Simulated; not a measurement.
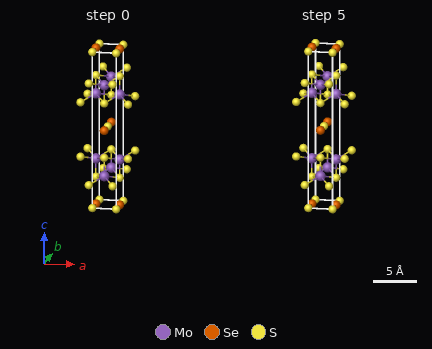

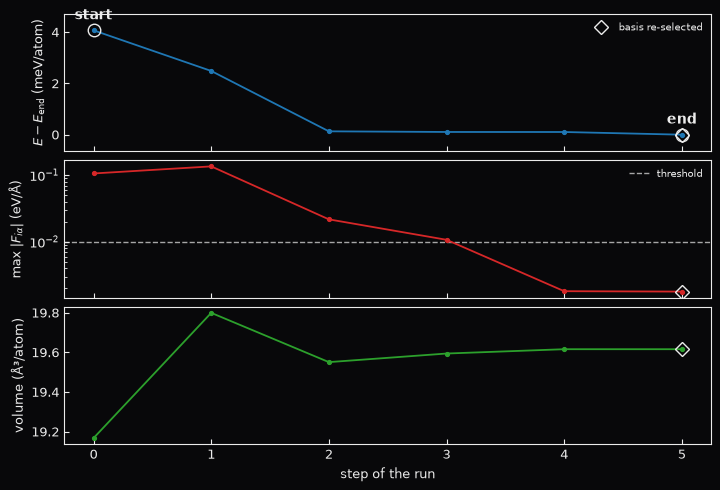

First and last geometry of a relaxation of a crystal of Mo2SeS3 (built on the Ca2CuO3-71 type type), with the history of the run. A ball-and-stick model of the conventional cell (2 times the calculation's cell), seen slightly off an axis. Lengths and directions refer to the drawn axes.

Level of theory: DFT, r2SCAN+rVV10, plane waves, PAW. Set-up: plane-wave cutoff 500 eV; k-point mesh 10 × 10 × 10; occupations fermi dirac; smearing width 0.03 eV; no spin polarisation; cell and atoms relaxed; force threshold 0.01 eV/Å; at most 120 steps.

**Did the run converge, and what did it change?**

It converged. The largest moves relative to the cell, 0.011 Å, are those of Mo atoms. Largest moves by element: Mo 0.011 Å, S 0.003 Å. Se stays in place. Cell: a 2.858 → 2.908 Å (+1.8 %), b 4.254 → 4.262 Å (+0.2 %), c 18.920 → 18.994 Å (+0.4 %). Volume +2.3 %. Among the contacts that change: Mo–Mo 2.858 → 2.908 Å, Mo–S 2.644 → 2.665 Å, Mo–Mo 3.003 → 3.010 Å. The space group stays Immm (No. 71). After 4 accepted moves (5 points after the start) the energy has fallen by 4.1 meV per atom. The largest force component goes from 0.11 to 0.0018 eV/Å. The pressure goes from 2.21 to 0.00 GPa. The SCF was repeated once at an unchanged geometry on a basis and grid sized afresh for the cell, which shifted the energy by 0.1 meV per atom at most.

Run time: the r2SCAN+rVV10 relaxation behind this (6 atoms in its input) needed 5.1 min (wall time) on 2 threads of Arm Neoverse V1, with a peak memory of 1.2 GiB. The command was `dft run input.yaml --threads 2 --pin off --max-ram 2211MiB --backend cpu --events-out ev --progress --plain --runs-dir out`. The host was shared, so the time is rough. The program was a development build.
